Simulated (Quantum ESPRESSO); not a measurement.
# Run report: Ti2AlC, projected density-of-states run (part 2 of 4)

Continued. System: Ti2AlC (P6₃/mmc, 8 atoms in the cell). Method: Kohn-Sham DFT of a periodic cell, PBEsol, SSSP 1.3 efficiency PBE, no spin polarisation (Quantum ESPRESSO 7.5); cutoff 748.31 eV, 16×16×4 k-mesh, cold smearing of 0.1 eV. The structure was built on a prototype by a generator; it need not be a known phase.

Geometry of the input (Å; fractional positions):
```
3.0400  0.0000  0.0000
-1.5200  2.6327  0.0000
0.0000  0.0000  13.5900
Ti 0.3333  0.6667  0.0840
Ti 0.6667  0.3333  0.9160
Ti 0.6667  0.3333  0.5840
Ti 0.3333  0.6667  0.4160
Al 0.3333  0.6667  0.7500
Al 0.6667  0.3333  0.2500
C  0.0000  0.0000  0.0000
C  0.0000  0.0000  0.5000
```

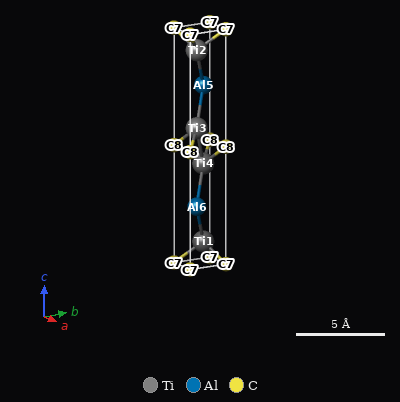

Fig. 1: The structure as given in the input (ball-and-stick view of the cell of the calculation, seen slightly off an axis; atoms are numbered from 1 in the order of the input).

What the program printed, continued
```
     starting charge      57.9952, renormalised to      62.0000

     negative rho (up, down):  5.348E-03 0.000E+00
     Starting wfcs are   56 randomized atomic wfcs
     Checking if some PAW data can be deallocated...

     Self-consistent Calculation

     iteration #  1     ecut=    55.00 Ry     beta= 0.50
     Davidson diagonalization with overlap
     ethr =  1.00E-02,  avg # of iterations =  3.2

     negative rho (up, down):  6.602E-03 0.000E+00

     total energy              =    -588.75932043 Ry
     estimated scf accuracy    <       3.28975075 Ry

     iteration #  2     ecut=    55.00 Ry     beta= 0.50
     Davidson diagonalization with overlap
     ethr =  5.31E-03,  avg # of iterations =  3.8

     negative rho (up, down):  4.482E-03 0.000E+00

     total energy              =    -589.66255535 Ry
     estimated scf accuracy    <       2.33854305 Ry

     iteration #  3     ecut=    55.00 Ry     beta= 0.50
     Davidson diagonalization with overlap
     ethr =  3.77E-03,  avg # of iterations =  3.2

     negative rho (up, down):  3.981E-03 0.000E+00

     total energy              =    -590.02190194 Ry
     estimated scf accuracy    <       0.05233244 Ry

     iteration #  4     ecut=    55.00 Ry     beta= 0.50
     Davidson diagonalization with overlap
     ethr =  8.44E-05,  avg # of iterations =  5.5

     negative rho (up, down):  3.837E-03 0.000E+00

     total energy              =    -590.05817231 Ry
     estimated scf accuracy    <       0.07623257 Ry

     iteration #  5     ecut=    55.00 Ry     beta= 0.50
     Davidson diagonalization with overlap
     ethr =  8.44E-05,  avg # of iterations =  2.3

     negative rho (up, down):  3.863E-03 0.000E+00

     total energy              =    -590.05710202 Ry
     estimated scf accuracy    <       0.02441662 Ry

     iteration #  6     ecut=    55.00 Ry     beta= 0.50
     Davidson diagonalization with overlap
     ethr =  3.94E-05,  avg # of iterations =  3.8

     negative rho (up, down):  3.769E-03 0.000E+00

     total energy              =    -590.06174382 Ry
     estimated scf accuracy    <       0.00027655 Ry

     iteration #  7     ecut=    55.00 Ry     beta= 0.50
     Davidson diagonalization with overlap
     c_bands:  1 eigenvalues not converged
     ethr =  4.46E-07,  avg # of iterations =  9.8

     negative rho (up, down):  3.747E-03 0.000E+00

     total energy              =    -590.06182184 Ry
     estimated scf accuracy    <       0.00347453 Ry

     iteration #  8     ecut=    55.00 Ry     beta= 0.50
     Davidson diagonalization with overlap
     ethr =  4.46E-07,  avg # of iterations =  4.4

     negative rho (up, down):  3.738E-03 0.000E+00

     total energy              =    -590.06193835 Ry
     estimated scf accuracy    <       0.00041397 Ry

     iteration #  9     ecut=    55.00 Ry     beta= 0.50
     Davidson diagonalization with overlap
     ethr =  4.46E-07,  avg # of iterations =  3.2

     negative rho (up, down):  3.734E-03 0.000E+00

     total energy              =    -590.06196984 Ry
     estimated scf accuracy    <       0.00003846 Ry

     iteration # 10     ecut=    55.00 Ry     beta= 0.50
     Davidson diagonalization with overlap
     ethr =  6.20E-08,  avg # of iterations =  4.2

     negative rho (up, down):  3.734E-03 0.000E+00

     total energy              =    -590.06198066 Ry
     estimated scf accuracy    <       0.00000032 Ry

     iteration # 11     ecut=    55.00 Ry     beta= 0.50
     Davidson diagonalization with overlap
     ethr =  5.22E-10,  avg # of iterations =  4.6

     negative rho (up, down):  3.734E-03 0.000E+00

     total energy              =    -590.06198063 Ry
     estimated scf accuracy    <       0.00000034 Ry

     iteration # 12     ecut=    55.00 Ry     beta= 0.50
     Davidson diagonalization with overlap
     ethr =  5.22E-10,  avg # of iterations =  4.0

     negative rho (up, down):  3.734E-03 0.000E+00

     total energy              =    -590.06198075 Ry
     estimated scf accuracy    <       0.00000031 Ry

     iteration # 13     ecut=    55.00 Ry     beta= 0.50
     Davidson diagonalization with overlap
     ethr =  5.05E-10,  avg # of iterations =  2.0

     negative rho (up, down):  3.734E-03 0.000E+00

     total energy              =    -590.06198076 Ry
     estimated scf accuracy    <       0.00000005 Ry

     iteration # 14     ecut=    55.00 Ry     beta= 0.50
     Davidson diagonalization with overlap
     ethr =  8.83E-11,  avg # of iterations =  3.8

     negative rho (up, down):  3.734E-03 0.000E+00

     total energy              =    -590.06198077 Ry
     estimated scf accuracy    <          8.4E-09 Ry

     iteration # 15     ecut=    55.00 Ry     beta= 0.50
     Davidson diagonalization with overlap
     ethr =  1.36E-11,  avg # of iterations =  4.7

     negative rho (up, down):  3.734E-03 0.000E+00

     total energy              =    -590.06198077 Ry
     estimated scf accuracy    <          4.7E-09 Ry

     iteration # 16     ecut=    55.00 Ry     beta= 0.50
     Davidson diagonalization with overlap
     ethr =  7.65E-12,  avg # of iterations =  2.0

     negative rho (up, down):  3.734E-03 0.000E+00

     End of self-consistent calculation

          k = 0.0000 0.0000 0.0000 (  5053 PWs)   bands (ev):

   -44.6194 -44.6194 -44.5413 -44.5412 -21.2094 -21.2067 -20.7937 -20.7907
   -20.6940 -20.6940 -20.6940 -20.6940 -20.6410 -20.6410 -20.6410 -20.6410
     0.4937   0.5819   3.7493   4.2594   6.2892   7.2405   9.4060   9.4060
     9.4095   9.4095   9.4701  10.3968  12.0946  12.4288  12.6518  12.6518
    12.6729  12.6729  13.5996  13.5996  13.6495  13.6495  14.4462  14.4462
    14.5106  14.5106

          k = 0.0000 0.0000 0.0779 (  5053 PWs)   bands (ev):

   -44.6194 -44.6194 -44.5413 -44.5412 -21.2090 -21.2071 -20.7932 -20.7911
   -20.6940 -20.6940 -20.6940 -20.6940 -20.6410 -20.6410 -20.6410 -20.6410
     0.5059   0.5683   3.8124   4.1684   6.4284   7.0890   9.4065   9.4065
     9.4090   9.4090   9.6189  10.2624  12.1593  12.3912  12.6548  12.6548
    12.6697  12.6697  13.6065  13.6065  13.6418  13.6418  14.4560  14.4560
    14.5015  14.5015

          k = 0.0000 0.0000-0.1558 (  5052 PWs)   bands (ev):

   -44.6194 -44.6194 -44.5412 -44.5412 -21.2080 -21.2080 -20.7922 -20.7922
   -20.6940 -20.6940 -20.6940 -20.6940 -20.6410 -20.6410 -20.6410 -20.6410
     0.5365   0.5365   3.9774   3.9774   6.7532   6.7532   9.4078   9.4078
     9.4078   9.4078   9.9471   9.9471  12.2879  12.2879  12.6622  12.6622
    12.6622  12.6622  13.6238  13.6238  13.6238  13.6238  14.4791  14.4791
    14.4791  14.4791

          k = 0.0000 0.1005 0.0000 (  5055 PWs)   bands (ev):

   -44.6168 -44.6167 -44.5399 -44.5399 -21.2050 -21.2023 -20.7991 -20.7962
   -20.7055 -20.7053 -20.6996 -20.6996 -20.6540 -20.6540 -20.6423 -20.6422
     0.5516   0.6354   3.8315   4.3181   6.3817   7.3154   9.0411   9.3005
     9.4181   9.4216   9.7808  10.3953  12.0907  12.4485  12.5380  12.5691
    12.7034  12.7271  13.4255  13.5674  13.5704  13.6220  14.4701  14.4837
    14.5482  14.5501

          k = 0.0000 0.1005 0.0779 (  5050 PWs)   bands (ev):

   -44.6168 -44.6167 -44.5399 -44.5399 -21.2046 -21.2027 -20.7987 -20.7967
   -20.7055 -20.7054 -20.6996 -20.6996 -20.6540 -20.6540 -20.6423 -20.6423
     0.5633   0.6225   3.8921   4.2321   6.5156   7.1632   9.1170   9.2852
     9.4187   9.4211   9.8504  10.2883  12.1539  12.4031  12.5434  12.5642
    12.7068  12.7235  13.4475  13.5495  13.5751  13.6136  14.4824  14.4938
    14.5375  14.5407

          k = 0.0000 0.1005-0.1558 (  5056 PWs)   bands (ev):

   -44.6167 -44.6167 -44.5399 -44.5399 -21.2036 -21.2036 -20.7977 -20.7977
   -20.7054 -20.7054 -20.6996 -20.6996 -20.6540 -20.6540 -20.6423 -20.6423
     0.5923   0.5923   4.0502   4.0502   6.8316   6.8316   9.2283   9.2283
     9.4199   9.4199  10.0521  10.0521  12.2871  12.2871  12.5539  12.5539
    12.7151  12.7151  13.4990  13.4990  13.5940  13.5940  14.5107  14.5107
    14.5176  14.5176

          k = 0.0000 0.2010 0.0000 (  5045 PWs)   bands (ev):

   -44.6091 -44.6090 -44.5362 -44.5361 -21.1926 -21.1901 -20.8212 -20.8189
   -20.7319 -20.7313 -20.7149 -20.7148 -20.6902 -20.6900 -20.6467 -20.6466
     0.7168   0.7881   4.0755   4.4950   6.6484   7.5296   8.6199   9.0246
     9.4458   9.4493  10.0161  10.4219  12.0470  12.2248  12.2406  12.5554
    12.8417  12.8755  13.0513  13.4406  13.5421  13.6033  14.5120  14.5515
    14.6281  14.6583

          k = 0.0000 0.2010 0.0779 (  5056 PWs)   bands (ev):

   -44.6091 -44.6090 -44.5362 -44.5361 -21.1922 -21.1904 -20.8209 -20.8192
   -20.7319 -20.7314 -20.7149 -20.7148 -20.6902 -20.6900 -20.6467 -20.6467
     0.7269   0.7772   4.1288   4.4228   6.7672   7.3735   8.7170   8.9882
     9.4463   9.4488  10.0676  10.3536  12.0980  12.2151  12.2572  12.4754
    12.8465  12.8704  13.1285  13.3932  13.5507  13.5940  14.5357  14.5632
    14.6173  14.6387

          k = 0.0000 0.2010-0.1558 (  5032 PWs)   bands (ev):

   -44.6091 -44.6091 -44.5361 -44.5361 -21.1913 -21.1913 -20.8201 -20.8201
   -20.7316 -20.7316 -20.7149 -20.7149 -20.6901 -20.6901 -20.6467 -20.6467
     0.7516   0.7516   4.2668   4.2668   7.0556   7.0556   8.8787   8.8787
     9.4475   9.4475  10.2025  10.2025  12.1810  12.1810  12.3341  12.3341
    12.8583  12.8583  13.2724  13.2724  13.5720  13.5720  14.5892  14.5892
    14.5907  14.5907

          k = 0.0000 0.3015 0.0000 (  5060 PWs)   bands (ev):

   -44.5974 -44.5973 -44.5307 -44.5307 -21.1748 -21.1726 -20.8711 -20.8696
   -20.7590 -20.7578 -20.7382 -20.7376 -20.7363 -20.7363 -20.6546 -20.6545
     0.9646   1.0175   4.4727   4.7933   7.0486   7.8495   8.2197   8.6664
     9.4675   9.4714  10.1110  10.5201  11.7146  11.7864  12.0672  12.6293
    12.7133  13.0207  13.0786  13.3528  13.6491  13.7080  14.5456  14.5928
    14.6903  14.8274

          k = 0.0000 0.3015 0.0779 (  5043 PWs)   bands (ev):

   -44.5974 -44.5973 -44.5307 -44.5307 -21.1745 -21.1730 -20.8709 -20.8698
   -20.7588 -20.7580 -20.7381 -20.7377 -20.7363 -20.7363 -20.6546 -20.6545
     0.9721   1.0096   4.5147   4.7401   7.1432   7.6711   8.3486   8.6270
     9.4680   9.4708  10.1700  10.4578  11.7288  11.7781  12.1154  12.4412
    12.9102  13.0288  13.0697  13.2892  13.6575  13.6991  14.5907  14.6077
    14.6766  14.7884

          k = 0.0000 0.3015-0.1558 (  5044 PWs)   bands (ev):

   -44.5973 -44.5973 -44.5307 -44.5307 -21.1737 -21.1737 -20.8704 -20.8704
   -20.7584 -20.7584 -20.7379 -20.7379 -20.7363 -20.7363 -20.6546 -20.6546
     0.9906   0.9906   4.6219   4.6219   7.3821   7.3821   8.5155   8.5155
     9.4694   9.4694  10.3124  10.3124  11.7561  11.7561  12.2493  12.2493
    13.0488  13.0488  13.1258  13.1258  13.6781  13.6781  14.6428  14.6428
    14.6924  14.6924

          k = 0.0000 0.4020 0.0000 (  5036 PWs)   bands (ev):

   -44.5831 -44.5830 -44.5248 -44.5247 -21.1566 -21.1548 -20.9420 -20.9409
   -20.8054 -20.8047 -20.7639 -20.7625 -20.7604 -20.7603 -20.6651 -20.6650
     1.2558   1.2890   4.9997   5.2269   7.4106   7.9946   8.1932   8.3350
     9.4633   9.4687  10.1423  10.6337  11.2585  11.3567  11.8997  12.1785
    12.9534  13.2229  13.3135  13.3260  13.9340  13.9851  14.5361  14.5957
    14.7205  15.0021

          k = 0.0000 0.4020 0.0779 (  5040 PWs)   bands (ev):

   -44.5831 -44.5830 -44.5247 -44.5247 -21.1564 -21.1551 -20.9418 -20.9410
   -20.8053 -20.8048 -20.7637 -20.7627 -20.7604 -20.7603 -20.6651 -20.6650
     1.2606   1.2840   5.0300   5.1901   7.4820   7.8731   8.2470   8.3271
     9.4641   9.4679  10.2156  10.5603  11.2769  11.3447  11.9338  12.1272
    13.0128  13.2351  13.2711  13.2991  13.9417  13.9777  14.6042  14.6148
    14.7030  14.9279

          k = 0.0000 0.4020-0.1558 (  5054 PWs)   bands (ev):

   -44.5831 -44.5831 -44.5247 -44.5247 -21.1557 -21.1557 -20.9414 -20.9414
   -20.8050 -20.8050 -20.7632 -20.7632 -20.7603 -20.7603 -20.6650 -20.6650
     1.2722   1.2722   5.1069   5.1069   7.6622   7.6622   8.3004   8.3004
     9.4660   9.4660  10.3882  10.3882  11.3137  11.3137  12.0226  12.0226
    13.1437  13.1437  13.2660  13.2660  13.9599  13.9599  14.6596  14.6596
    14.7636  14.7636

          k = 0.0000 0.5025 0.0000 (  5058 PWs)   bands (ev):

   -44.5681 -44.5680 -44.5195 -44.5194 -21.1450 -21.1437 -21.0157 -21.0147
   -20.8522 -20.8513 -20.7835 -20.7834 -20.7782 -20.7767 -20.6763 -20.6763
     1.5431   1.5603   5.5882   5.8408   7.3142   8.0172   8.2999   8.5642
     9.4303   9.4382  10.1963  10.7296  10.8634  11.0232  11.4927  11.6332
    13.2553  13.3561  13.4751  13.5992  14.3269  14.3707  14.4629  14.5821
    14.7322  15.1238

          k = 0.0000 0.5025 0.0779 (  5052 PWs)   bands (ev):

   -44.5680 -44.5680 -44.5195 -44.5194 -21.1448 -21.1439 -21.0156 -21.0149
   -20.8521 -20.8514 -20.7835 -20.7834 -20.7780 -20.7769 -20.6763 -20.6763
     1.5456   1.5577   5.6192   5.7960   7.4032   7.8730   8.3790   8.5407
     9.4315   9.4371  10.2733  10.6349  10.9084  11.0066  11.5134  11.6130
    13.2614  13.3324  13.4913  13.5787  14.3346  14.3649  14.5377  14.6049
    14.7109  14.9742

          k = 0.0000 0.5025-0.1558 (  5058 PWs)   bands (ev):

   -44.5680 -44.5680 -44.5195 -44.5195 -21.1444 -21.1444 -21.0152 -21.0152
   -20.8518 -20.8518 -20.7834 -20.7834 -20.7774 -20.7774 -20.6763 -20.6763
     1.5516   1.5516   5.7011   5.7011   7.6217   7.6217   8.4764   8.4764
     9.4343   9.4343  10.4520  10.4520  10.9647  10.9647  11.5634  11.5634
    13.2885  13.2885  13.5330  13.5330  14.3507  14.3507  14.6585  14.6585
    14.7308  14.7308

          k = 0.0000 0.6030 0.0000 (  5072 PWs)   bands (ev):

   -44.5543 -44.5543 -44.5160 -44.5159 -21.1463 -21.1455 -21.0768 -21.0758
   -20.8793 -20.8782 -20.8025 -20.8025 -20.7919 -20.7904 -20.6863 -20.6863
     1.7808   1.7891   6.1587   6.6429   7.1028   7.8982   8.6712   8.7846
     9.3837   9.3942  10.3177  10.5494  10.7579  10.7807  10.8930  10.9140
    13.4042  13.5681  13.7469  13.9132  14.4547  14.5916  14.6875  14.7407
    14.8319  15.1549

          k = 0.0000 0.6030 0.0779 (  5067 PWs)   bands (ev):

   -44.5543 -44.5543 -44.5159 -44.5159 -21.1462 -21.1456 -21.0766 -21.0760
   -20.8792 -20.8784 -20.8025 -20.8025 -20.7916 -20.7906 -20.6863 -20.6863
     1.7820   1.7878   6.2026   6.5134   7.2707   7.7989   8.6918   8.7696
     9.3852   9.3927  10.3613  10.5262  10.7583  10.7910  10.8716  10.9179
    13.4210  13.5367  13.7681  13.8848  14.5125  14.6127  14.6787  14.7504
    14.8150  14.9140

          k = 0.0000 0.6030-0.1558 (  5040 PWs)   bands (ev):

   -44.5543 -44.5543 -44.5159 -44.5159 -21.1459 -21.1459 -21.0763 -21.0763
   -20.8788 -20.8788 -20.8025 -20.8025 -20.7911 -20.7911 -20.6863 -20.6863
     1.7849   1.7849   6.3289   6.3289   7.5560   7.5560   8.7331   8.7331
     9.3890   9.3890  10.4532  10.4532  10.7765  10.7765  10.8901  10.8901
    13.4717  13.4717  13.8231  13.8231  14.6521  14.6521  14.6759  14.6759
    14.7787  14.7787

          k = 0.0000 0.7035 0.0000 (  5068 PWs)   bands (ev):

   -44.5442 -44.5441 -44.5146 -44.5145 -21.1583 -21.1577 -21.1135 -21.1126
   -20.8868 -20.8856 -20.8151 -20.8150 -20.8039 -20.8025 -20.6932 -20.6931
     1.9351   1.9407   6.5784   6.9608   7.5732   8.0724   8.8540   8.8619
     9.3448   9.3573   9.7559  10.0058  10.3870  10.4843  10.8756  10.9628
    13.4187  13.8142  13.9402  14.1612  14.6013  14.6580  14.7429  15.0924
    15.1272  15.1404

          k = 0.0000 0.7035 0.0779 (  5078 PWs)   bands (ev):

   -44.5442 -44.5441 -44.5145 -44.5145 -21.1582 -21.1578 -21.1134 -21.1127
   -20.8867 -20.8858 -20.8151 -20.8150 -20.8037 -20.8027 -20.6931 -20.6931
     1.9360   1.9399   6.6175   6.8744   7.6773   8.0171   8.8550   8.8607
     9.3466   9.3555   9.7807   9.9512  10.4146  10.4777  10.8905  10.9526
    13.4779  13.7580  13.9678  14.1223  14.6446  14.6753  14.7337  14.9593
    15.0990  15.1327

          k = 0.0000 0.7035-0.1558 (  5068 PWs)   bands (ev):

   -44.5442 -44.5442 -44.5145 -44.5145 -21.1580 -21.1580 -21.1131 -21.1131
   -20.8862 -20.8862 -20.8150 -20.8150 -20.8032 -20.8032 -20.6931 -20.6931
     1.9379   1.9379   6.7269   6.7269   7.8671   7.8671   8.8578   8.8578
     9.3510   9.3510   9.8529   9.8529  10.4548  10.4548  10.9239  10.9239
    13.6194  13.6194  14.0398  14.0398  14.7082  14.7082  14.7704  14.7704
    15.1153  15.1153

          k = 0.0000-0.8040 0.0000 (  5050 PWs)   bands (ev):

   -44.5403 -44.5402 -44.5144 -44.5144 -21.1658 -21.1652 -21.1247 -21.1238
   -20.8867 -20.8855 -20.8194 -20.8194 -20.8093 -20.8078 -20.6956 -20.6955
     1.9883   1.9936   6.7097   6.9122   8.3883   8.3970   8.7931   8.8948
     8.8976   9.3299   9.3432   9.5676  10.3804  10.4159  10.9874  10.9991
    13.4082  13.9107  14.0006  14.2493  14.7090  14.7114  14.7707  15.2242
    15.2555  15.2711

          k = 0.0000-0.8040 0.0779 (  5064 PWs)   bands (ev):
```

Run time: the Quantum ESPRESSO run behind this (8 atoms in its input) needed 26 min of wall time on 4 MPI ranks of AMD EPYC 7571. The host was shared, so the time is rough.
